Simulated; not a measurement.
# SiO2: what the fields show

Input

```
crystal:
  lattice:
    - [5.0493330074, 0.0, 0.0]
    - [0.0, 5.0493330074, 0.0]
    - [0.0, 0.0, 8.2528561513]
  atoms:
    - { symbol: Si, position: [0.5, 0.0, 0.0] }
    - { symbol: Si, position: [0.0, 0.5, 0.5] }
    - { symbol: Si, position: [0.0, 0.0, 0.25] }
    - { symbol: Si, position: [0.0, 0.0, 0.75] }
    - { symbol: O, position: [0.269906822, 0.0, 0.1440864583] }
    - { symbol: O, position: [0.730093178, 0.0, 0.1440864583] }
    - { symbol: O, position: [0.269906822, 0.0, 0.8559135417] }
    - { symbol: O, position: [0.730093178, 0.0, 0.8559135417] }
    - { symbol: O, position: [0.0, 0.269906822, 0.3559135417] }
    - { symbol: O, position: [0.0, 0.730093178, 0.3559135417] }
    - { symbol: O, position: [0.0, 0.269906822, 0.6440864583] }
    - { symbol: O, position: [0.0, 0.730093178, 0.6440864583] }
basis:
  ecutwfc: 420
kpoints:
  mp_grid: { grid: [6, 6, 4] }
hamiltonian:
  xc: pbe
scf:
  occupations: { method: gaussian, width: 0.02 }
output:
  forces: true
  stress: true
  eigenvalues: true
  write_density: true
  write_potential: true
  elf: true
  volumetric_format: npy
relax:
  adjacent_minimum: "off"
  f_tol: 0.01
  max_steps: 80
  cell: { stress_tol: 0.05 }
```

Command:

```sh
dft run input.yaml --threads 1 --pin off --max-ram 2560MiB --backend cpu --events-out ev --progress --plain --runs-dir out
```

Below, planes, directions and counts refer to the conventional cell (a = 5.05 Å, b = 5.05 Å, c = 8.25 Å, α = 90.00°, β = 90.00°, γ = 90.00°).

The fields are those of the relaxed geometry.

Space group P4₂/mmc; a structure generated by program, which may or may not match a known phase.

All numbers below come from DFT PBE, scalar-relativistic, plane waves, PAW.

Core electrons are frozen (PAW), and the valence fields are smoothed inside the atomic spheres.

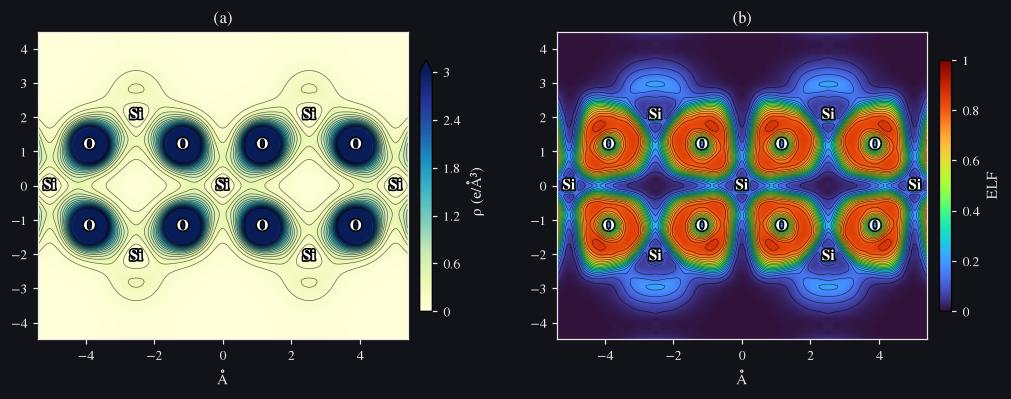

Figure 1. (a) valence electron density; (b) ELF on the (010) plane of the conventional cell.

Q: What does the map show?

A: Atoms in the plane: Si and O. Si–O (1.62 Å): ρ is about 1.2 e/Å³ halfway; the ELF peaks at about 0.85 between the atoms: a shared but strongly polarised pair. Si–O (1.66 Å): ρ is about 1.1 e/Å³ halfway; the ELF peaks at about 0.85 between the atoms; a shared but strongly polarised pair. The density dies away to nearly zero in the voids. The ELF also peaks beside O, away from the bonds: lone-pair regions.

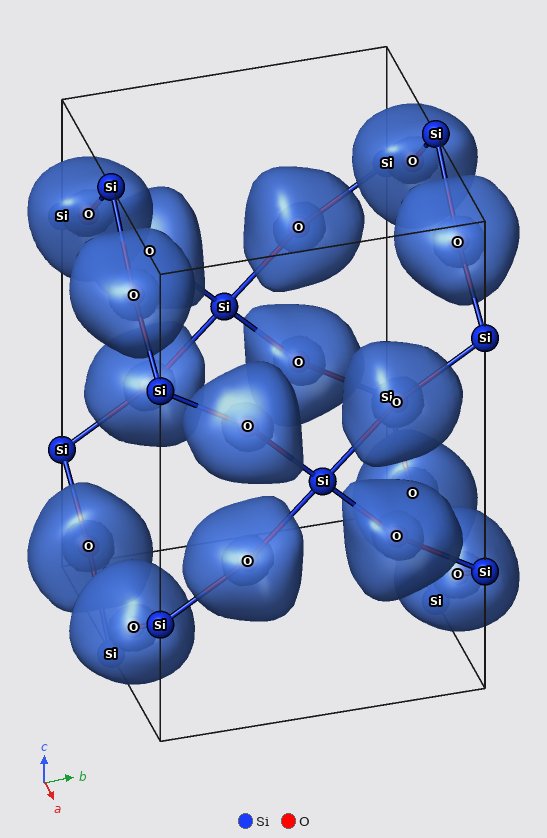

Figure 2. Isosurface of the ELF at 0.7 (blue), seen at an oblique angle. Core shells and regions of very low density are left out. Sticks mark near contacts.

Q: What do the ELF domains correspond to?

A: The ELF exceeds this value in eight regions on O in which the atom's valence shell and bonds are merged, counted in one cell of 12 atoms. Any copies at cell faces, edges or corners count once.

Q: Metal or insulator at this level of theory?

A: It is gapped, with a Kohn–Sham gap of 2.5 eV at the computed k-points, an upper bound to the gap of this method.

Time and hardware: the PBE cell relaxation behind this (12 atoms in its input) took 64 s of wall time on one thread of Intel Xeon Platinum 8259CL (Skylake/Cascade Lake), with a peak memory of 0.6 GiB. The host was shared with other jobs. The program was a development build.
